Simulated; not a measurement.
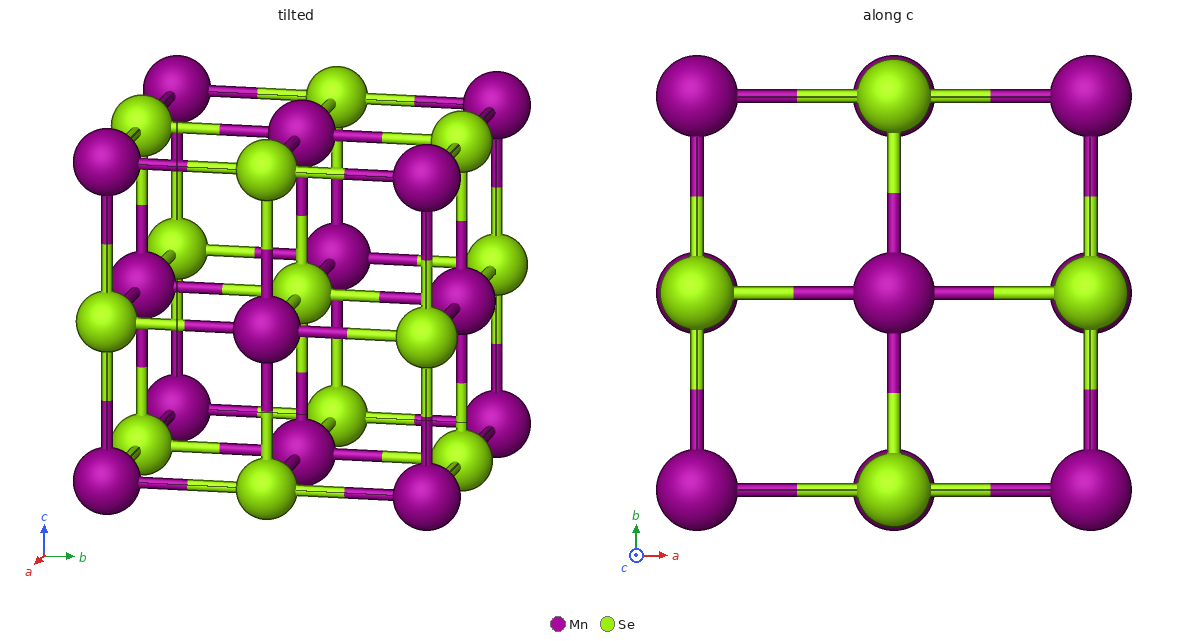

Shown here is a ball-and-stick view of the crystal, taken slightly off an axis and along the c axis. The edges of the conventional unit cell are marked. Cell: a = 5.57 Å, b = 5.57 Å, c = 5.57 Å, α = 90.00°, β = 90.00°, γ = 90.00°.

Provenance: a generated cell, made by putting these elements into a known structure type (the compound may or may not exist in this form); not relaxed. It went into a calculation with the program.

Q: Notes on the structure:

A: The formula is MnSe. The lattice is face-centred cubic and the space group Fm-3m (No. 225). Its structure type: rock salt (NaCl type). Content of the cell: 4 Mn, 4 Se (Z = 4). The neighbours of Mn are six Se in an octahedral arrangement at about 2.8 Å. Se is coordinated by six Mn in an octahedral arrangement at about 2.8 Å. The bonds build a three-dimensional framework.

The calculation used DFT, PAW plane waves, r2SCAN, with an energy cutoff of 500 eV, k-points about 0.31 Å⁻¹ apart, Fermi-Dirac smearing of 0.012 eV, collinear spins.

Q: Which atoms carry magnetic moments in this run, and how do they order?

A: The state reached is antiferromagnetic. Sizes: Mn 4.5 μB; net moment 0.0 μB in the run's cell of 4 atoms.

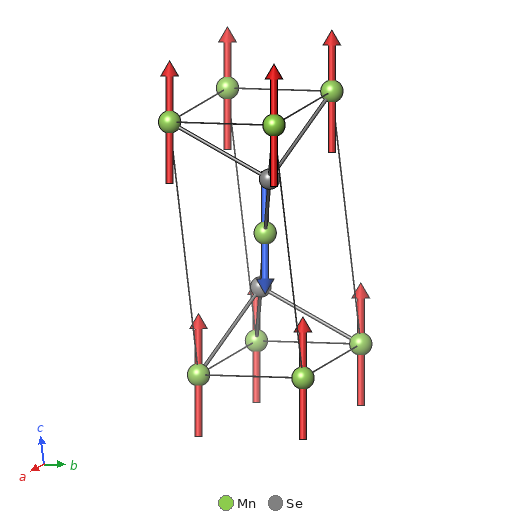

Site moments above 0.25 μB as arrows, small induced ones on non-metal atoms left out (red along the largest or up, blue against, purple across). The run's cell of 4 atoms is drawn in a reduced setting, so axes and origin can differ from the first picture.

Q: Metal or not?

A: A semiconductor at this level, with a gap of 1.70 eV on the k-mesh.

Q: What are the atomic charges by Bader's partition?

A: Mn +1.21 e; Se -1.21 e.

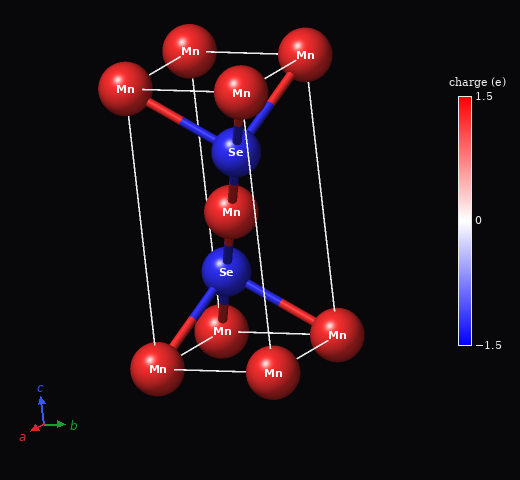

The atoms coloured by those charges. The run's cell of 4 atoms is drawn in a reduced setting, so axes and origin can differ from the first picture.

Q: Is the structure in equilibrium?

A: No. All forces vanish to within 0.01 eV/Å. The pressure is -4.8 GPa, so the cell would contract.

Time and hardware: the run behind this (4 atoms in its input) took 70 s (wall time) on one thread (processor not recorded). The program was a development build.
